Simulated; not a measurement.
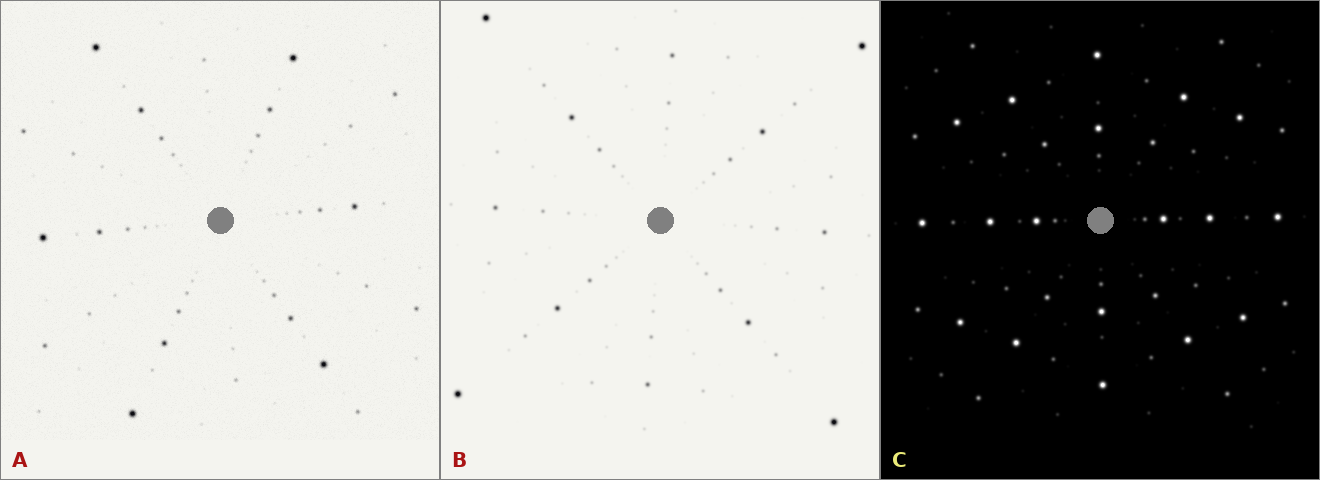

Simulated back-reflection Laue patterns (white X-rays, 0.45 to 2.2 Å, flat plate covering ±45° about the beam, kinematic intensities, seen from the source). Crystal: Mn, space group Fm-3m (No. 225), a = 3.52 Å. Structure: the input geometry of an electronic-structure calculation (not necessarily at equilibrium); the starting structure was generated, so it need not be a known form of this composition.

**The directions [001], [110], [111] point towards the source, in some order. Which is which?**

A: [111], symmetry 3m (a threefold axis with three mirror lines). B: [001], symmetry 4mm (a fourfold axis with mirror lines). C: [110], symmetry 2mm (a twofold axis with two mirror lines). The Laue class is m-3m.

Run time: the run behind this took 9 s of wall time on 2 threads of Arm Neoverse V1. The host was shared, so the time is rough. The program was a development build.
